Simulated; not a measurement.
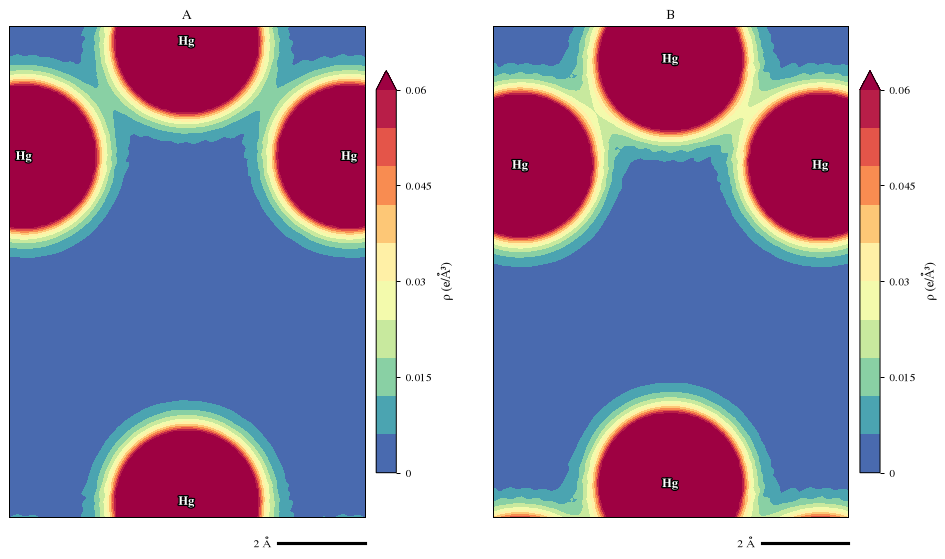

Hg. The valence charge density (pseudo) of two cells that differ in size, on the (011̄) plane of each (indices in the axes of the calculation cell), at one length scale and on one colour scale: A has 149.4 Å³ an atom and B 117.4.

Method: DFT, RPBE, plane waves (420 eV) with PAW, scalar-relativistic.

The density is the valence pseudo-density of a PAW calculation; it isn't the true density close to the nuclei.

The larger cell:

```yaml
crystal:
  lattice:
    - [0.00000, 5.30646, 5.30646]
    - [5.30646, 0.00000, 5.30646]
    - [5.30646, 5.30646, 0.00000]
  atoms:
    - { symbol: Hg, position: [0.12500, 0.12500, 0.12500] }
    - { symbol: Hg, position: [0.87500, 0.87500, 0.87500] }
```

The smaller cell: a = 6.925 Å, b = 6.925 Å, c = 6.925 Å, α = 60.00°, β = 60.00°, γ = 60.00°.

**What changes from the larger cell to the smaller?**

From the larger cell to the smaller, the shortest Hg–Hg contact goes from 4.60 to 4.24 Å, and the density at its midpoint from 0.01 to 0.02 e/Å³; the pressure goes from 0.0 to 0.1 GPa.

Time and hardware: of two timed runs behind this (RPBE equation of state; inputs of 2 atoms), the shorter took 2.4 s of wall time and the longer 3.4 s, on 2 threads (processor not recorded). The program was a development build.
